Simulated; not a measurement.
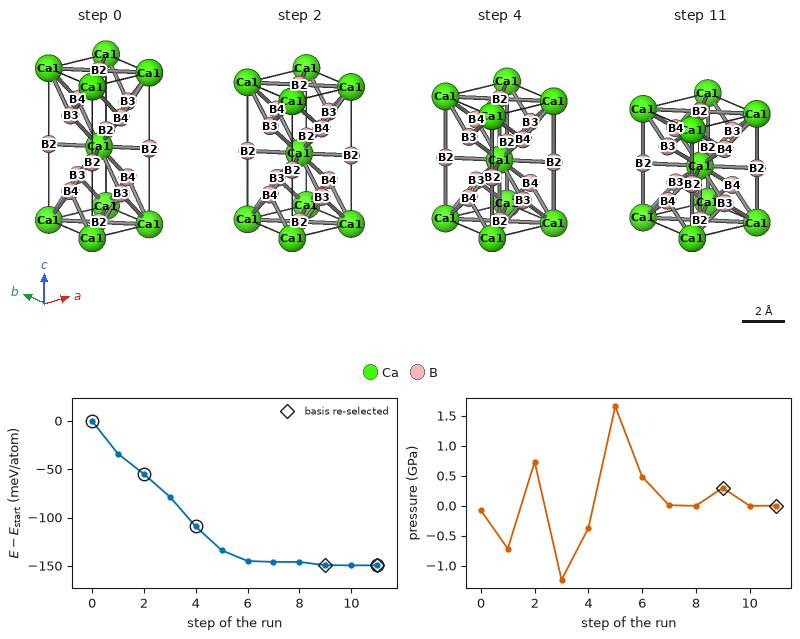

Frames of a relaxation of crystalline CaB₃ (built on the TiAl3 (D0_22)_139 type), marked on the history of the run. A ball-and-stick model of the conventional cell (2 times the calculation's cell), seen from a free direction. Lengths and directions refer to the drawn axes.

Case: TiAl3 (D0_22) type (I4/mmm, No. 139).

All numbers below come from an electronic-structure code, DFT PBE, scalar-relativistic, plane waves, PAW.

Input file:
```yaml
crystal:
  lattice:
    - [-1.7494337605, 1.7494337605, 3.9078260625]
    - [1.7494337605, -1.7494337605, 3.9078260625]
    - [1.7494337605, 1.7494337605, -3.9078260625]
  atoms:
    - { symbol: Ca, position: [0.0, 0.0, 0.0] }
    - { symbol: B, position: [0.5, 0.5, 0.0] }
    - { symbol: B, position: [0.25, 0.75, 0.5] }
    - { symbol: B, position: [0.75, 0.25, 0.5] }
basis:
  ecutwfc: 420
kpoints:
  mp_grid: { grid: [18, 18, 18] }
hamiltonian:
  xc: pbe
scf:
  occupations: { method: gaussian, width: 0.1 }
output:
  forces: true
  stress: true
  eigenvalues: true
relax:
  adjacent_minimum: "off"
  f_tol: 0.01
  max_steps: 80
  cell: { stress_tol: 0.05 }
```

Launched with:
```bash
dft run input.yaml --threads 1 --pin off --max-ram 2560MiB --backend cpu --events-out ev --progress --plain --runs-dir out
```

Question: Describe the path.

Answer: Over 9 accepted moves (11 points after the start) the energy falls by 150 meV per atom. All forces vanish by symmetry, so only the cell relaxes. The pressure goes from −0.08 to 0.00 GPa. At 2 points the geometry stayed and the basis and grid were re-selected for the new cell (energy shift of 3.4 meV per atom at most each time). The atoms keep their places relative to the cell (all moves are under 0.005 Å). The volume changes by −8.5 %, with a = b 3.499 → 3.956 Å (+13.1 %), c 7.816 → 5.596 Å (−28.4 %). Near-neighbour distances that change, for instance: Ca1–B2 3.908 → 2.798 Å, Ca1–Ca1 3.499 → 3.956 Å, Ca1–B2 (another image) 2.474 → 2.797 Å, Ca1–B3 2.623 → 2.423 Å. New near contacts form: Ca1–B2 (3.91 → 2.80 Å). Among the angles between lasting bonds that change: Ca1–B4–Ca1 83.7° → 109.5°, Ca1–B4–Ca1 123.7° → 109.5°. The space group (tolerance 0.01 Å) goes from I4/mmm (No. 139) to Fm-3m (No. 225). Energy changes below include the shifts from bases selected anew. From step 0 to 2: volume −4.1 %, energy −54.9 meV per atom. From step 2 to 4: volume −2.7 %, energy −54.3 meV per atom. From step 4 to 11: volume −1.9 %, energy −40.3 meV per atom.

```csv
step,"E − E(0), meV/atom","pressure, GPa","volume, Å³/atom",note
0,0.00,-0.08,11.960,
1,-34.02,-0.72,11.849,
2,-54.95,0.73,11.467,
3,-78.43,-1.24,11.504,
4,-109.25,-0.37,11.155,
5,-133.90,1.66,10.773,
6,-145.03,0.49,10.848,
7,-145.96,0.01,10.908,
8,-145.96,0.00,10.909,
9,-149.41,0.30,10.909,"same geometry, new basis"
10,-149.49,0.00,10.945,
11,-149.52,0.00,10.945,"same geometry, new basis"
```

Run time: the PBE cell relaxation behind this (4 atoms in its input) took 1.8 min of wall time on one thread of Intel Xeon 6975P-C (Granite Rapids), with a peak memory of 0.7 GiB. The host was shared, and the program was a development build.
